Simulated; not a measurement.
## Run report: InSe, geometry relaxation

InSe (2 atoms in the cell), computed with DFT PBE, scalar-relativistic, plane waves, PAW, no spin polarisation.

The structure was made by a generator, so it may or may not be a known phase. Figures and captions count atoms from 1; the log counts them from 0 in places.

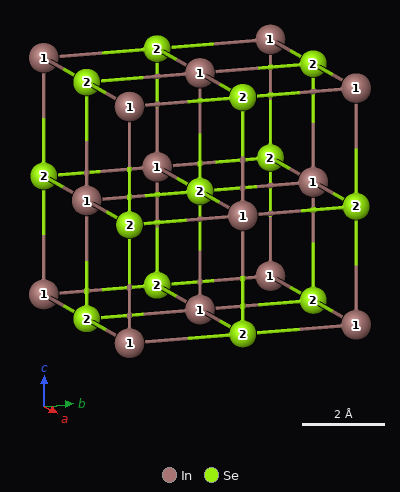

**Figure 1.** The starting structure (ball-and-stick view of the cell 4 times as large as that of the calculation, set on its symmetry axes, seen slightly off an axis; atoms are numbered from 1 in the order of the input). An atom can appear more than once, as a periodic image. Near neighbours in the periodic cell (some may lie outside the picture): In has 6 Se at 2.97 Å; Se has 6 In at 2.97 Å.

Key numbers:

| quantity | value |
| --- | --- |
| outcome | converged |
| space group (tolerance 0.01 Å) | Fm-3m (225) |
| electrons treated | 29 |
| free energy | −11067.7955 eV |
| Fermi energy | 9.190 eV |
| gap on the k-point mesh | none (metallic) |
| pressure | 0.00 GPa |
| final volume | 52.01 Å³ |
| largest force (length of the vector) at the end | under 0.001 eV/Å |
| final cell | a = 4.190 Å, b = 4.190 Å, c = 4.190 Å, α = 60.00°, β = 60.00°, γ = 60.00° |
| hardware | 1 thread of Intel Xeon @ 2.50GHz (Skylake/Cascade Lake), 128 GiB of memory available, shared host |
| wall time | 34 s |
| peak memory | 0.5 GiB |

Input:
```yaml
crystal:
  lattice:
    - [0.0, 2.9695456346, 2.9695456346]
    - [2.9695456346, 0.0, 2.9695456346]
    - [2.9695456346, 2.9695456346, 0.0]
  atoms:
    - { symbol: In, position: [0.0, 0.0, 0.0] }
    - { symbol: Se, position: [0.5, 0.5, 0.5] }
basis:
  ecutwfc: 420
kpoints:
  mp_grid: { grid: [16, 16, 16] }
hamiltonian:
  xc: pbe
scf:
  occupations: { method: gaussian, width: 0.1 }
output:
  forces: true
  stress: true
  eigenvalues: true
  write_density: true
  write_potential: true
  elf: true
  volumetric_format: npy
relax:
  adjacent_minimum: "off"
  f_tol: 0.01
  max_steps: 80
  cell: { stress_tol: 0.05 }
```

Command:
```bash
dft run input.yaml --threads 1 --pin off --max-ram 2560MiB --backend cpu --events-out ev --progress --plain --runs-dir out
```

What the program printed:
```
Engine: dft, x86_64-unknown-linux-gnu
Pseudopotentials: kind: paw
Pseudopotential: In, paw, valence charge 13, recommended cutoff 420 eV (normal), In.paw
Pseudopotential: Se, paw, valence charge 16, recommended cutoff 420 eV (normal), Se.paw
Functional definition: PBE
  parameter kappa = 0.804
  parameter beta = 0.06672455060314922
  exchange = pbe_x(kappa = kappa, mu = beta*pi^2/3)
  correlation = pbe_c(beta = beta)
Crystal: 2 atoms, lattice volume = 52.372 Å³
Basis set: ecut = 420 eV, 965 PW (Γ), exchange–correlation on 60×60×60 points (8 copies of the dense FFT grid, shifted against one another)
Bands: 19, of which v1, the nominal top of the filled ones, is band 15 counted from 1 (14 counted from 0)
Symmetry: 48 space group operations
Space group: Fm-3m (ITA 225), of the structure as read, at distance tolerance 3.7e-5 Å
k-points: 145 of 4096
Non-local potential: In, projectors of the file, l = 0: 2, l = 1: 2, l = 2: 2, l = 3: 2
Non-local potential: Se, projectors of the file, l = 0: 2, l = 1: 2, l = 2: 3, l = 3: 1
PAW form: soft (Blöchl's): semilocal exchange-correlation on the pseudo side does not see the compensation charge
PAW one-centre angular grid: In, 590 points (default); XC on 64 Gauss nodes
PAW one-centre angular grid: Se, 590 points (default); XC on 64 Gauss nodes
Initial density: superposition of atomic densities (neutral atoms: chi_scale 0, normalization atom), corrected by the library's trained network
Initial wavefunctions: pseudopotential atomic-orbital guess
Functional: x = pbe(κ = 0.804, μ = 0.2195149727645171), c = pbe(β = 0.06672455060314922)
SCF iter   1: F=—  HF=-11067.795833 eV  |F-HF|=—  |Δ(HF+E_count)|=         —  Δρ=6.97e-4  dr2=1.75e-4  ethr=1.77e-3  ⟨swp⟩=5.6  Hψ=13083  notcnv=0
preconditioner: auto → Kerker (q_TF=auto, 2.472 Å⁻¹)  [metal: Δε(μ)=0.061 eV  Ē_g=14.846 eV  σ=0.100 eV  W_gap=0.33  n_scr=14 (ndim 8)  ℏωp=22.4 eV  f_vac=0.016  D(μ)=0.91/eV (n_scr^D=0)]
SCF iter   2: F=—  HF=-11067.795066 eV  |F-HF|=—  |Δ(HF+E_count)|=   7.66e-4  Δρ=4.73e-4  dr2=6.79e-5  ethr=6.03e-7  ⟨swp⟩=2.1  Hψ=6002  notcnv=0
SCF iter   3: F=—  HF=-11067.795081 eV  |F-HF|=—  |Δ(HF+E_count)|=   1.49e-5  Δρ=2.61e-4  dr2=1.99e-5  ethr=2.34e-7  ⟨swp⟩=2.0  Hψ=4838  notcnv=0
SCF iter   4: F=—  HF=-11067.795099 eV  |F-HF|=—  |Δ(HF+E_count)|=   1.79e-5  Δρ=4.57e-5  dr2=1.23e-6  ethr=6.85e-8  ⟨swp⟩=2.0  Hψ=4112  notcnv=0
SCF iter   5: F=—  HF=-11067.795100 eV  |F-HF|=—  |Δ(HF+E_count)|=   6.86e-7  Δρ=3.19e-5  dr2=5.78e-7  ethr=4.25e-9  ⟨swp⟩=2.0  Hψ=4837  notcnv=0
SCF iter   6: F=-11067.795100 eV  HF=-11067.795100 eV  |F-HF|=3.41e-8  |Δ(HF+E_count)|=   5.66e-8  Δρ=6.89e-6  dr2=2.93e-8  ethr=3.45e-10  ⟨swp⟩=6.7  Hψ=18176  notcnv=0
SCF 1 converged in 6 iterations: F = -11067.795100 eV  dr2 = 2.93e-8
  greatest PAW one-centre occupation: 1.000 electrons in one spin orbital (limit 2), on the Se atom at site 1 (counted from 0), in its partial waves of l = 2
relax step   1: F+E_penalty+E_count = -11067.79509968 eV  Δ(F+E_penalty+E_count) = +0.000e0 eV  max|allowed force component| = 1.479e-31 eV/Å  Δτ_max = 0.0000 Å  P = -0.335 GPa  Ω = 52.372 Å³  (6 SCF iters, dr2 threshold 1.00e-7 eV, accepted)
Crystal: 2 atoms, lattice volume = 51.892 Å³
Initial density: handed on by an earlier stage of this run
Initial wavefunctions: those handed on with the density
iter 1 solved again at ethr=4.08e-7 eV; its pass at ethr=3.10e-3 eV (dr2=1.18e-4 eV) is discarded
SCF iter   1: F=—  HF=-11067.795538 eV  |F-HF|=—  |Δ(HF+E_count)|=         —  Δρ=2.60e-4  dr2=5.81e-5  ethr=4.08e-7  ⟨swp⟩=2.4  Hψ=15274  notcnv=0
preconditioner: auto → Kerker (q_TF=auto, 2.476 Å⁻¹)  [metal: Δε(μ)=0.065 eV  Ē_g=14.883 eV  σ=0.100 eV  W_gap=0.35  n_scr=14 (ndim 8)  ℏωp=22.5 eV  f_vac=0.016  D(μ)=0.89/eV (n_scr^D=0)]
SCF iter   2: F=—  HF=-11067.795529 eV  |F-HF|=—  |Δ(HF+E_count)|=   9.47e-6  Δρ=1.45e-4  dr2=1.92e-5  ethr=2.00e-7  ⟨swp⟩=1.0  Hψ=2755  notcnv=0
SCF iter   3: F=—  HF=-11067.795525 eV  |F-HF|=—  |Δ(HF+E_count)|=   3.28e-6  Δρ=4.56e-5  dr2=1.73e-6  ethr=6.63e-8  ⟨swp⟩=2.7  Hψ=4868  notcnv=0
SCF iter   4: F=—  HF=-11067.795526 eV  |F-HF|=—  |Δ(HF+E_count)|=   2.85e-7  Δρ=2.20e-5  dr2=4.62e-7  ethr=5.97e-9  ⟨swp⟩=2.0  Hψ=4860  notcnv=0
SCF iter   5: F=-11067.795526 eV  HF=-11067.795526 eV  |F-HF|=4.75e-8  |Δ(HF+E_count)|=   1.50e-7  Δρ=9.01e-6  dr2=5.67e-8  ethr=6.90e-10  ⟨swp⟩=9.0  Hψ=20893  notcnv=0
SCF 2 converged in 5 iterations: F = -11067.795526 eV  dr2 = 5.67e-8
  Residual-converged pass: ⟨swp⟩=1.0  Hψ=3336  notcnv=0  max |occ|·‖R‖ = 7.0e-9 eV (tolerance 1.0e-8 eV)  dr2=5.67e-8  dr2_onsite=2.50e-9  max |Δocc| = 5.0e-10
relax step   2: F+E_penalty+E_count = -11067.79552589 eV  Δ(F+E_penalty+E_count) = -4.262e-4 eV  max|allowed force component| = 9.203e-31 eV/Å  Δτ_max = 0.0000 Å  P = +0.113 GPa  Ω = 51.892 Å³  energy of the carried Pulay correction = +8.808e-5 eV  (5 SCF iters, dr2 threshold 2.00e-7 eV, accepted)
Crystal: 2 atoms, lattice volume = 52.013 Å³
iter 1 solved again at ethr=2.50e-8 eV; its pass at ethr=3.10e-3 eV (dr2=7.25e-6 eV) is discarded
SCF iter   1: F=—  HF=-11067.795546 eV  |F-HF|=—  |Δ(HF+E_count)|=         —  Δρ=6.62e-5  dr2=3.72e-6  ethr=2.50e-8  ⟨swp⟩=2.4  Hψ=15046  notcnv=0
preconditioner: auto → Kerker (q_TF=auto, 2.475 Å⁻¹)  [metal: Δε(μ)=0.063 eV  Ē_g=14.868 eV  σ=0.100 eV  W_gap=0.34  n_scr=14 (ndim 8)  ℏωp=22.4 eV  f_vac=0.016  D(μ)=0.90/eV (n_scr^D=0)]
SCF iter   2: F=—  HF=-11067.795546 eV  |F-HF|=—  |Δ(HF+E_count)|=   1.54e-7  Δρ=3.57e-5  dr2=1.13e-6  ethr=1.28e-8  ⟨swp⟩=1.0  Hψ=2755  notcnv=0
SCF iter   3: F=—  HF=-11067.795545 eV  |F-HF|=—  |Δ(HF+E_count)|=   3.55e-7  Δρ=9.54e-6  dr2=6.77e-8  ethr=3.91e-9  ⟨swp⟩=3.0  Hψ=4855  notcnv=0
SCF iter   4: F=-11067.795545 eV  HF=-11067.795545 eV  |F-HF|=7.59e-10  |Δ(HF+E_count)|=   6.62e-9  Δρ=4.31e-6  dr2=1.70e-8  ethr=1.10e-10  ⟨swp⟩=8.5  Hψ=18155  notcnv=0
SCF 3 converged in 4 iterations: F = -11067.795545 eV  dr2 = 1.70e-8
  Residual-converged pass: ⟨swp⟩=1.0  Hψ=3361  notcnv=0  max |occ|·‖R‖ = 7.0e-9 eV (tolerance 1.0e-8 eV)  dr2=1.70e-8  dr2_onsite=4.06e-9  max |Δocc| = 2.3e-10
relax step   3: F+E_penalty+E_count = -11067.79554537 eV  Δ(F+E_penalty+E_count) = -1.949e-5 eV  max|allowed force component| = 3.681e-30 eV/Å  Δτ_max = 0.0000 Å  P = -0.002 GPa  Ω = 52.013 Å³  energy of the carried Pulay correction = +6.586e-5 eV  (4 SCF iters, dr2 threshold 3.19e-8 eV, accepted)
Initial wavefunctions: pseudopotential atomic-orbital guess (no wavefunctions were taken with the density)
iter 1 solved again at ethr=1.42e-7 eV; its pass at ethr=3.10e-3 eV (dr2=4.12e-5 eV) is discarded
SCF iter   1: F=—  HF=-11067.795478 eV  |F-HF|=—  |Δ(HF+E_count)|=         —  Δρ=1.12e-5  dr2=2.81e-8  ethr=1.42e-7  ⟨swp⟩=3.2  Hψ=20130  notcnv=0
preconditioner: auto → Kerker (q_TF=auto, 2.475 Å⁻¹)  [metal: Δε(μ)=0.063 eV  Ē_g=14.870 eV  σ=0.100 eV  W_gap=0.34  n_scr=14 (ndim 8)  ℏωp=22.4 eV  f_vac=0.016  D(μ)=0.90/eV (n_scr^D=0)]
SCF iter   2: F=—  HF=-11067.795476 eV  |F-HF|=—  |Δ(HF+E_count)|=   1.72e-6  Δρ=5.91e-6  dr2=1.25e-8  ethr=9.69e-11  ⟨swp⟩=2.3  Hψ=4708  notcnv=0
SCF iter   3: F=—  HF=-11067.795476 eV  |F-HF|=—  |Δ(HF+E_count)|=   3.86e-9  Δρ=1.56e-6  dr2=2.39e-9  ethr=4.31e-11  ⟨swp⟩=2.4  Hψ=3632  notcnv=0
SCF iter   4: F=—  HF=-11067.795476 eV  |F-HF|=—  |Δ(HF+E_count)|=   1.16e-9  Δρ=5.67e-7  dr2=1.44e-10  ethr=8.23e-12  ⟨swp⟩=2.0  Hψ=3941  notcnv=0
SCF iter   5: F=—  HF=-11067.795476 eV  |F-HF|=—  |Δ(HF+E_count)|=  1.58e-10  Δρ=1.71e-7  dr2=1.74e-11  ethr=1.00e-12  ⟨swp⟩=4.4  Hψ=14103  notcnv=0
SCF iter   6: F=-11067.795476 eV  HF=-11067.795476 eV  |F-HF|=7.28e-12  |Δ(HF+E_count)|=  1.82e-11  Δρ=5.67e-8  dr2=1.05e-12  ethr=1.00e-12  ⟨swp⟩=5.2  Hψ=11832  notcnv=0
SCF 4 converged in 6 iterations: F = -11067.795476 eV  dr2 = 1.05e-12
relax step   4: F+E_penalty+E_count = -11067.79547608 eV  Δ(F+E_penalty+E_count) = +6.929e-5 eV  max|allowed force component| = 3.944e-31 eV/Å  Δτ_max = 0.0000 Å  P = -0.001 GPa  Ω = 52.013 Å³  stress off target by 1.46e-3 GPa  SCF on the basis re-selected at this cell (its energy is not comparable with the rows above)  (6 SCF iters)
```

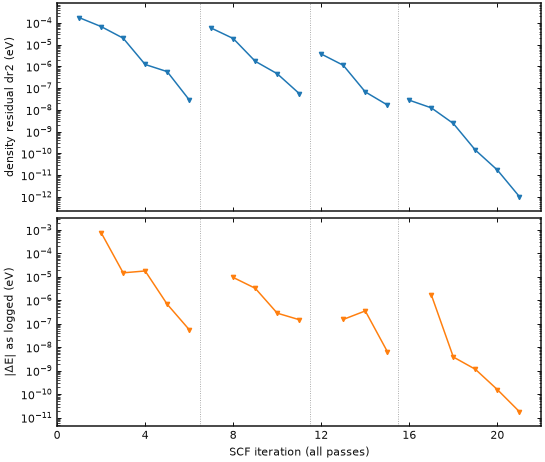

**Figure 2.** Convergence of the self-consistent field: density residual dr2 and size of the energy change against the SCF iteration. The dotted lines part the SCF passes of the relaxation: geometry steps, rejected trials and re-solves on a re-selected basis. The passes take 6, 5, 4 and 6 iterations.

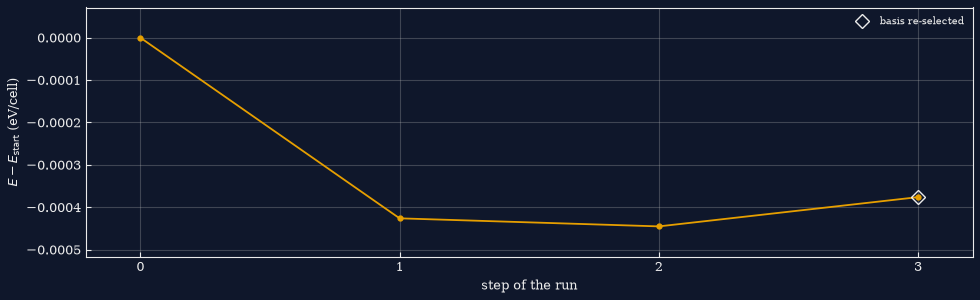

**Figure 3.** Progress of the relaxation, step by step (the first geometry is step 0 here and step 1 in the log). The atoms keep their places relative to the cell (all moves are under 0.005 Å). The energy falls by 0.4 meV per cell of the calculation in 2 geometry steps. All forces vanish by symmetry, so only the cell relaxes. Pressure: −0.33 GPa at the start and 0.00 GPa at the end. A last SCF at the same geometry on a re-selected plane-wave basis shifts the energy by +0.1 meV per cell of the calculation.

```
basis re-selected at this cell: Δ(F+E_penalty+E_count) = +6.929e-5 eV, ΔP = +0.000 GPa vs the last step (what re-selecting the basis moved, of the pressure what is left beyond the Pulay correction that the steps carried, after the strain that the cell walked since its last selection, with what the two solves' SCF thresholds leave and, on support functions, any second-order correction that the steps lacked; it is no measure of the basis error at this ecutwfc). This SCF's stress stands 1.46e-3 GPa from its target on what of the cell is left free (relax.cell.stress_tol is 5.00e-2 GPa) and its largest allowed force component is 3.94e-31 eV/Å (relax.f_tol is 1.00e-2 eV/Å): within both
SCF converged after 6 iterations
Free energy (F): -11067.795476 eV
Harris-Foulkes:  -11067.795476 eV  (|F-HF|=7.28e-12)
Internal energy: -11067.790984 eV  (E = F + TS)
E sigma→0 (E₀):  -11067.793230 eV
Entropy (-TS):   -0.004492 eV (-2.246 meV/atom)
Fermi energy:    9.189537 eV
--- Per-component energies (eV) ---
  E_band       = -410.526922
  E_kinetic    = 359.109203
  E_local      = -3529.633235  (includes V_loc(G=0)·N_el)
  E_nonlocal   = -228.451272
  E_hartree    = 1633.856002
  E_xc         = -319.545435
  E_vxc        = -197.325840  (∫ρ·V_xc dr)
  E_paw        = -6064.669529  (= ΣΔE_a)
  E_vpaw       = -81.937204  (= ΣTr[D̂ρ^β])
  E_aug_tail   = -0.000567  (compensation charges beyond the density's cutoff)
  E_ewald      = -2918.456151
  E_smearing   = -0.004492  (= −TS)
  E_closure    = -0.000000  (closes the sum)
  Σ components = -11067.795476   (vs F -11067.795476, Δ=0.00e0)
--- Forces (eV/Å), atoms counted from 1 ---
  atom   1  In    -0.00000000    -0.00000000     0.00000000
  atom   2  Se    -0.00000000    -0.00000000     0.00000000
  max |Σ_I F_I| component: 1.31e-30 eV/Å
--- Stress (GPa, compression-positive) ---
       -0.001458       0.000000      -0.000000
       -0.000000      -0.001458      -0.000000
       -0.000000      -0.000000      -0.001458
  P = ⅓ Tr σ = -0.0015 GPa (-0.015 kbar)
--- Band table (eV; the first three rows and the last of 145) ---
  k-point 0: bands = ["-38.7694", "-38.7694", "-38.7682", "-38.7682", "-38.7682", "-5.4670", "-5.4670", "-5.4599", "-5.4599", "-5.4599", "-4.7698", "6.1292", "7.1151", "7.1151", "7.1151", "15.4932", "15.4932", "15.4932", "15.6866"]
  k-point 1: bands = ["-38.7694", "-38.7694", "-38.7682", "-38.7682", "-38.7682", "-5.4682", "-5.4682", "-5.4599", "-5.4587", "-5.4587", "-4.7440", "5.7122", "7.1209", "7.1209", "7.5175", "14.8778", "15.1010", "15.1010", "15.8727"]
  k-point 2: bands = ["-38.7694", "-38.7694", "-38.7682", "-38.7682", "-38.7682", "-5.4723", "-5.4723", "-5.4599", "-5.4545", "-5.4545", "-4.6687", "5.0258", "7.1385", "7.1385", "8.1570", "14.0894", "14.4481", "14.4481", "15.9740"]
  k-point 144: bands = ["-38.7694", "-38.7693", "-38.7682", "-38.7682", "-38.7680", "-5.7595", "-5.4740", "-5.4462", "-5.4462", "-5.4022", "-3.3133", "3.9060", "4.6811", "4.6811", "9.2900", "12.2261", "14.5639", "14.5639", "17.9722"]
--- Relaxed structure (3 steps of the walk, 3 accepted, 1 SCFs on fresh bases) ---
  F+E_penalty+E_count = -11067.79547608 eV   max|allowed force component| = 3.944e-31 eV/Å   (the final SCF, on the basis selected at the relaxed cell)
  cell:  # Å, volume = 52.0125 Å³
    - [-1.7833802115134566e-34, 2.962734272238148, 2.962734272238148]
    - [2.962734272238148, 5.096035154188751e-35, 2.962734272238148]
    - [2.962734272238148, 2.962734272238148, -3.3119255092528177e-34]
  atoms:
    - { symbol: In, position: [-5.91135854852409e-37, 6.755838341168578e-37, 6.755838341173955e-37] }
    - { symbol: Se, position: [0.5, 0.5, 0.5] }
```

Trajectory as extended XYZ (Å, eV, eV/Å), 4 frames, from step=1 to step=4:
```
2
Lattice="0.0000 2.9695 2.9695 2.9695 0.0000 2.9695 2.9695 2.9695 0.0000" Properties=species:S:1:pos:R:3:forces:R:3 step=1 energy=-11067.79510 pressure_GPa=-0.33
In    0.0000    0.0000    0.0000    0.0000   0.0000   0.0000
Se    2.9695    2.9695    2.9695    0.0000   0.0000   0.0000
2
Lattice="0.0000 2.9604 2.9604 2.9604 0.0000 2.9604 2.9604 2.9604 0.0000" Properties=species:S:1:pos:R:3:forces:R:3 step=2 energy=-11067.79553 pressure_GPa=0.11
In    0.0000    0.0000    0.0000    0.0000   0.0000   0.0000
Se    2.9604    2.9604    2.9604    0.0000   0.0000   0.0000
2
Lattice="0.0000 2.9627 2.9627 2.9627 0.0000 2.9627 2.9627 2.9627 0.0000" Properties=species:S:1:pos:R:3:forces:R:3 step=3 energy=-11067.79555 pressure_GPa=-0.00
In    0.0000    0.0000    0.0000    0.0000   0.0000   0.0000
Se    2.9627    2.9627    2.9627    0.0000   0.0000   0.0000
2
Lattice="0.0000 2.9627 2.9627 2.9627 0.0000 2.9627 2.9627 2.9627 0.0000" Properties=species:S:1:pos:R:3:forces:R:3 step=4 energy=-11067.79548 pressure_GPa=-0.00
In    0.0000    0.0000    0.0000    0.0000   0.0000   0.0000
Se    2.9627    2.9627    2.9627    0.0000   0.0000   0.0000
```

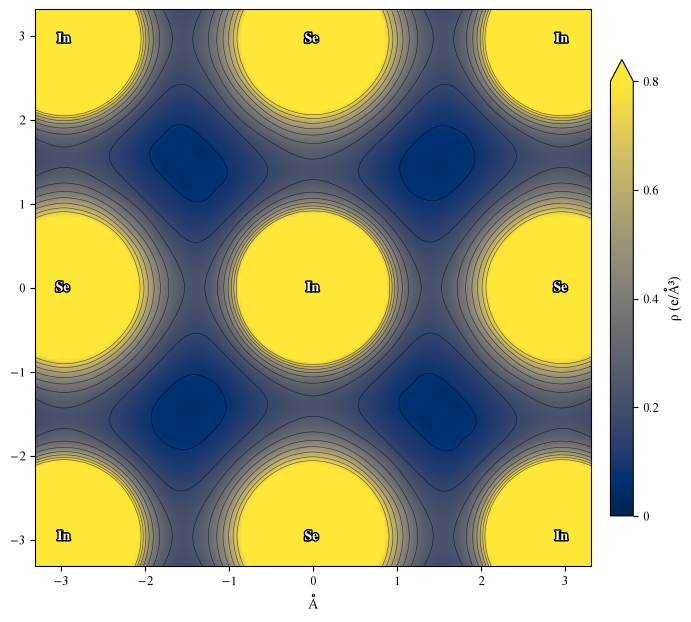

**Figure 4.** Valence charge density (pseudo) on the (001) plane of the conventional cell. In–Se (2.96 Å): the density is about 0.23 e/Å³ at the midpoint. Away from the nuclei the density in this plane falls to 0.05 e/Å³ at its lowest. The fields are those of the smooth PAW valence density.

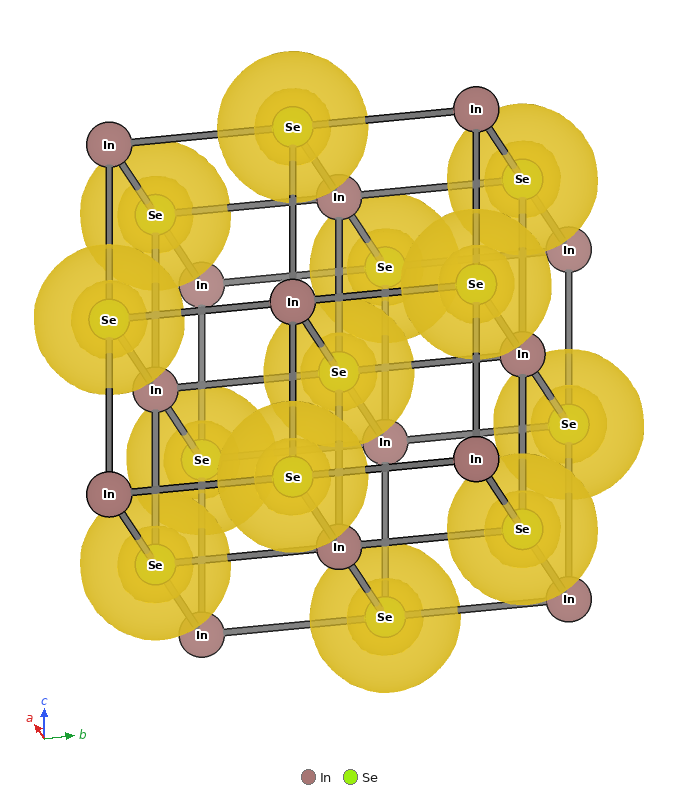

**Figure 5.** Isosurface of the ELF at 0.7 (yellow), seen at an oblique angle. Core shells and regions of very low density are left out. Sticks mark near contacts. The outline is the cell set on symmetry axes. Along the contacts the grid gives the following. In–Se (2.96 Å): the ELF peaks at about 0.80 in the valence shell of Se, 0.9 Å from its nucleus, and drops to about 0.20 between the two atoms (no shared pair; the contact is polar).

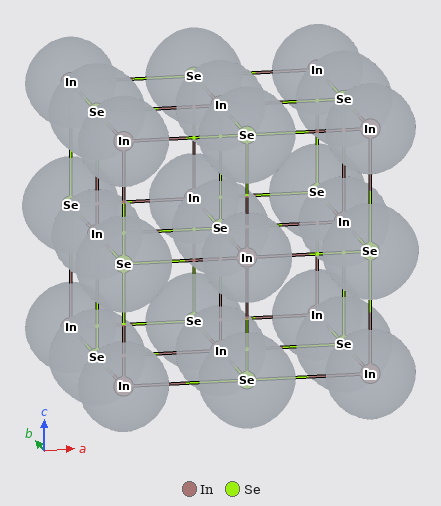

**Figure 6.** Isosurface of the valence charge density (pseudo) at 0.4 e/Å³ (grey), seen slightly off an axis. Sticks mark near contacts. The outline is the cell set on symmetry axes. At this value the density breaks into separate islands; it holds about 80 % of the electrons treated as valence (semicore included). It is pinched off along the In–Se (2.96 Å) contacts. On the grid the lowest density along these lines, outside the cores, is 0.22 e/Å³ (In–Se, 2.96 Å).
